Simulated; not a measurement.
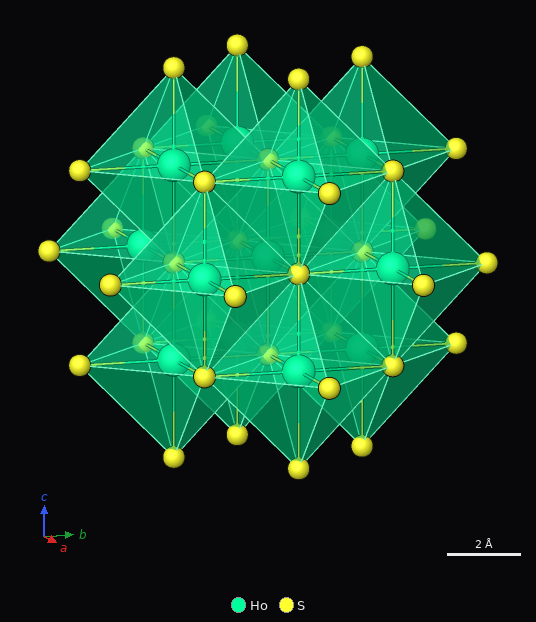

Fig. 1: The input geometry (polyhedral view of the cell 4 times as large as that of the calculation, set on its symmetry axes, seen slightly off an axis; polyhedra are completed across the faces of the cell).

Single-point calculation, with input and output: HoS (part 1 of 3)

System: HoS (2 atoms in the cell).
Method: DFT PBEsol+U, spin-orbit coupling, plane waves, PAW, Ueff = 3 eV on Ho atom 1 f.

The structure was built on a prototype by a generator; it need not be a known phase. The run did not end well. It belongs to a series of runs on one base structure; here: random orbitals: harmonics, high filling.

**Input**
```yaml
crystal:
  lattice:
    - [0.0, 2.73050007, 2.73050007]
    - [2.73050007, 0.0, 2.73050007]
    - [2.73050007, 2.73050007, 0.0]
  atoms:
    - { symbol: Ho, position: [0.5, 0.5, 0.5], spin: 4.0, spin_axis: [0.57735, 0.57735, 0.57735] }
    - { symbol: S, position: [0.0, 0.0, 0.0] }
basis:
  ecutwfc: 420
  ecutrho_ratio: 4
kpoints:
  mp_grid: { grid: [6, 6, 6] }
hamiltonian:
  xc: pbesol
  hubbard:
    sites:
      - { site: 0, l: f, u_eff: 3.0, starting_ns: [{ occupation_matrix: s0 }] }
    occupation_matrices:
      s0:
        spinor_matrix:
          - [[0.76924, 0.0], [0.0, 0.0], [0.0, 0.0], [0.0, 0.0], [0.0, 0.0], [0.0, 0.0], [0.0, 0.0], [0.27424, -0.27424], [0.0, 0.0], [0.0, 0.0], [0.0, 0.0], [0.0, 0.0], [0.0, 0.0], [0.0, 0.0]]
          - [[0.0, 0.0], [0.97, 0.0], [0.0, 0.0], [0.0, 0.0], [0.0, 0.0], [0.0, 0.0], [0.0, 0.0], [0.0, 0.0], [0.0, 0.0], [0.0, 0.0], [0.0, 0.0], [0.0, 0.0], [0.0, 0.0], [0.0, 0.0]]
          - [[0.0, 0.0], [0.0, 0.0], [0.97, 0.0], [0.0, 0.0], [0.0, 0.0], [0.0, 0.0], [0.0, 0.0], [0.0, 0.0], [0.0, 0.0], [0.0, 0.0], [0.0, 0.0], [0.0, 0.0], [0.0, 0.0], [0.0, 0.0]]
          - [[0.0, 0.0], [0.0, 0.0], [0.0, 0.0], [0.76924, 0.0], [0.0, 0.0], [0.0, 0.0], [0.0, 0.0], [0.0, 0.0], [0.0, 0.0], [0.0, 0.0], [0.27424, -0.27424], [0.0, 0.0], [0.0, 0.0], [0.0, 0.0]]
          - [[0.0, 0.0], [0.0, 0.0], [0.0, 0.0], [0.0, 0.0], [0.97, 0.0], [0.0, 0.0], [0.0, 0.0], [0.0, 0.0], [0.0, 0.0], [0.0, 0.0], [0.0, 0.0], [0.0, 0.0], [0.0, 0.0], [0.0, 0.0]]
          - [[0.0, 0.0], [0.0, 0.0], [0.0, 0.0], [0.0, 0.0], [0.0, 0.0], [0.76924, 0.0], [0.0, 0.0], [0.0, 0.0], [0.0, 0.0], [0.0, 0.0], [0.0, 0.0], [0.0, 0.0], [0.27424, -0.27424], [0.0, 0.0]]
          - [[0.0, 0.0], [0.0, 0.0], [0.0, 0.0], [0.0, 0.0], [0.0, 0.0], [0.0, 0.0], [0.76924, 0.0], [0.0, 0.0], [0.0, 0.0], [0.0, 0.0], [0.0, 0.0], [0.0, 0.0], [0.0, 0.0], [0.27424, -0.27424]]
          - [[0.27424, 0.27424], [0.0, 0.0], [0.0, 0.0], [0.0, 0.0], [0.0, 0.0], [0.0, 0.0], [0.0, 0.0], [0.22076, 0.0], [0.0, 0.0], [0.0, 0.0], [0.0, 0.0], [0.0, 0.0], [0.0, 0.0], [0.0, 0.0]]
          - [[0.0, 0.0], [0.0, 0.0], [0.0, 0.0], [0.0, 0.0], [0.0, 0.0], [0.0, 0.0], [0.0, 0.0], [0.0, 0.0], [0.97, 0.0], [0.0, 0.0], [0.0, 0.0], [0.0, 0.0], [0.0, 0.0], [0.0, 0.0]]
          - [[0.0, 0.0], [0.0, 0.0], [0.0, 0.0], [0.0, 0.0], [0.0, 0.0], [0.0, 0.0], [0.0, 0.0], [0.0, 0.0], [0.0, 0.0], [0.97, 0.0], [0.0, 0.0], [0.0, 0.0], [0.0, 0.0], [0.0, 0.0]]
          - [[0.0, 0.0], [0.0, 0.0], [0.0, 0.0], [0.27424, 0.27424], [0.0, 0.0], [0.0, 0.0], [0.0, 0.0], [0.0, 0.0], [0.0, 0.0], [0.0, 0.0], [0.22076, 0.0], [0.0, 0.0], [0.0, 0.0], [0.0, 0.0]]
          - [[0.0, 0.0], [0.0, 0.0], [0.0, 0.0], [0.0, 0.0], [0.0, 0.0], [0.0, 0.0], [0.0, 0.0], [0.0, 0.0], [0.0, 0.0], [0.0, 0.0], [0.0, 0.0], [0.97, 0.0], [0.0, 0.0], [0.0, 0.0]]
          - [[0.0, 0.0], [0.0, 0.0], [0.0, 0.0], [0.0, 0.0], [0.0, 0.0], [0.27424, 0.27424], [0.0, 0.0], [0.0, 0.0], [0.0, 0.0], [0.0, 0.0], [0.0, 0.0], [0.0, 0.0], [0.22076, 0.0], [0.0, 0.0]]
          - [[0.0, 0.0], [0.0, 0.0], [0.0, 0.0], [0.0, 0.0], [0.0, 0.0], [0.0, 0.0], [0.27424, 0.27424], [0.0, 0.0], [0.0, 0.0], [0.0, 0.0], [0.0, 0.0], [0.0, 0.0], [0.0, 0.0], [0.22076, 0.0]]
    ns_hold: { iters: 12 }
scf:
  occupations: { method: gaussian, width: 0.05 }
  lower_state_search: "off"
  max_iter: 150
output:
  forces: true
  stress: true
  eigenvalues: true
  populations: true
  hubbard: { sites: [{ site: 0, l: f }] }
magnetization:
  noncollinear: true
  spin_orbit: true
```

Hardware: 2 threads of Arm Neoverse V2, 24 GiB of memory available, shared host.

Launch command:
```bash
dft run input.yaml --threads 2 --pin off --max-ram 3072MiB --backend cpu --events-out ev --progress --plain --runs-dir out
```

**Output**
```
Warning: crystal.symmetry: narrowed to the stabiliser of the occupation matrices — unitary ops 6 → 2, anti-unitary 6 → 2; lowered by the specified shell (site 0, l: f); largest admitted image defect 1.4e-15, smallest excluded 7.5e-1 — at a splitting's scale: the group the occupation matrices' own texture admits
Warning: output.stress: scf.convergence.dr2_threshold = 1e-7 eV (the SCF's general default) is looser than the 2e-10 eV advised for a printed stress (1e-10 eV for each atom of the cell: 2). What an SCF threshold leaves in a stress goes as its square root, and in the free energy as the threshold itself, and one threshold admits the most on a small cell: of the crystals measured, under no hybrid functional and no lock of the moments, on runs that ended without the residual-converged pass, on stresses that held no estimate of that error, the worst erred by over 100 MPa in a component at 1e-7 eV an atom and by under 5 at 1e-10. Set scf.convergence.dr2_threshold to 2e-10 eV or tighter. The threshold is an SCF's pass mark: one that does not reach it within its budget of iterations ends unconverged, or closes short of it on a stop that the run arms, and scf.convergence.dr2_threshold's page says what that costs each kind of run
Ho: projections on atomic orbitals take those of the free atom [Kr 4d10] 4f11 5s2 5p6 5d0 6s2, of charge +0.00 (hamiltonian.pseudopotentials.projection_atoms); the dataset's partial waves leave at most 4.4e-4 of an orbital's norm unspanned inside its sphere
S: projections on atomic orbitals take those of the free atom [Ne] 3s2 3p4, of charge +0.00 (hamiltonian.pseudopotentials.projection_atoms); the dataset's partial waves leave at most 1.5e-11 of an orbital's norm unspanned inside its sphere
band count auto-derived: 38, from the close of a first SCF at 36 (N_el = 27.0; filled up to band 27; 36 by the electrons, moments and atoms)
Engine: dft, aarch64-unknown-linux-gnu
Pseudopotentials: kind: paw_fr
Pseudopotential: Ho, paw_fr, valence charge 21, recommended cutoff 420 eV (normal), Ho.paw#standard-fr
Pseudopotential: S, paw_fr, valence charge 6, recommended cutoff 420 eV (normal), S.paw#standard-fr
Functional definition: PBEsol
  exchange = pbesol_x
  correlation = pbesol_c
Crystal: 2 atoms, lattice volume = 40.715 Å³
Basis set: ecut = 420 eV, 821 PW (Γ), exchange–correlation on 54×54×54 points (8 copies of the dense FFT grid, shifted against one another)
Bands: 36, of which v1, the nominal top of the filled ones, is band 27 counted from 1 (26 counted from 0)
Symmetry: 2 space group operations + 2 with time reversal
k-points: 68 of 216 (time reversal used)
Projection manifold: j_resolved (fully-relativistic pseudo-atomic orbitals)
Non-local potential: Ho, projectors of the file, l = 0: 3, l = 1: 4, l = 2: 4, l = 3: 6
Non-local potential: S, projectors of the file, l = 0: 2, l = 1: 4, l = 2: 4
PAW form: soft (Blöchl's): semilocal exchange-correlation on the pseudo side does not see the compensation charge
PAW frozen core: Ho, regenerated for the run's functional, and the local potential with it (the file was generated under x = pbe(κ = 0.804, μ = 0.2195149727645171), c = pbe(β = 0.06672455060314922))
PAW frozen core: S, regenerated for the run's functional, and the local potential with it (the file was generated under x = pbe(κ = 0.804, μ = 0.2195149727645171), c = pbe(β = 0.06672455060314922))
PAW one-centre angular grid: Ho, 590 points (default); XC on 64 Gauss nodes
PAW one-centre angular grid: S, 110 points (default); XC on 64 Gauss nodes
Initial density: superposition of atomic densities (chi_scale 0.1, normalization cell, long waves kept (reshape's long-wave potential 0.00 eV rms))
Starting moments: Σ|m| = 4 μB on 1 of 2 sites
Initial wavefunctions: pseudopotential atomic-orbital guess
Functional: x = pbesol(κ = 0.804, μ = 0.12345679012345678), c = pbesol(β = 0.046)
```

Cost: the run behind this (2 atoms in its input) was stopped at its time limit after 92 s of wall time on 2 threads of Arm Neoverse V2. The machine was shared, so the time is rough. The program was a development build.
